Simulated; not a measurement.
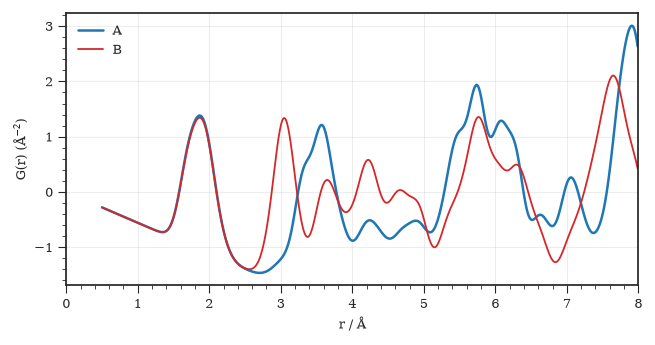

Two calculated pair distribution functions of the same structure of I2O5, one with X-ray weights (atomic numbers) and one with neutron weights (tabulated coherent scattering lengths, natural isotope mix where the element has one), both with peak width σ = 0.12 Å. Basis of the simulation: a model structure set up as the input of an electronic-structure calculation (not necessarily at equilibrium). The cell comes from a structure generator, not from experiment.

**Tell the X-ray curve from the neutron curve.**

Curve B is the neutron PDF and A the X-ray PDF. The weight that changes most is that of O–O (first at 2.84–2.85 Å): 0.08 for X-rays, 0.54 for neutrons.

**Give the weight with which each partial g(r) enters the total (Faber–Ziman weights, summing to 1).**

| pair | X-ray | neutron |
| --- | --- | --- |
| I–I | 0.53 | 0.07 |
| I–O | 0.40 | 0.39 |
| O–O | 0.08 | 0.54 |

Scattering lengths used: I 5.28 fm, O 5.80 fm.
